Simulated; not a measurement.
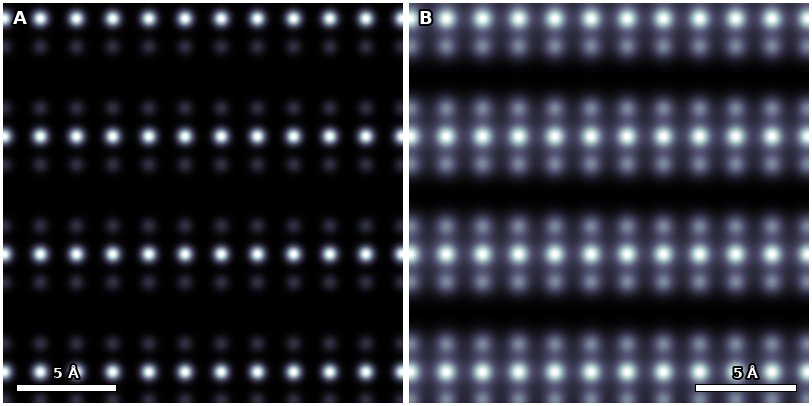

Two simulated images of the same area of ZrS2 (R-3m, No. 166) along [210], with a probe of 0.65 Å. One is incoherent Z contrast (Z^1.7 per atom), the other the projected potential of neutral atoms blurred by the probe (iDPC-like, thin sample). Brightness is counted from the darkest point of the image. Atomic positions: the input geometry of a calculation; the starting structure was generated, so it need not be a known form of this composition.

Question: Which panel is which, and how can one tell?

Answer: A is the Z-contrast image and B the potential image. The columns of 1 S per repeat reach about 21 % of the brightest peak (1 Zr) in A but about 54 % in B, mainly since the potential grows much more slowly with atomic number.

Run time: the PBE single point behind this (3 atoms in its input) took 1.4 s (wall time) on 4 threads of Arm Neoverse N1, with a peak memory of 0.36 GiB. The host was shared, so the time is rough. The program was a development build.
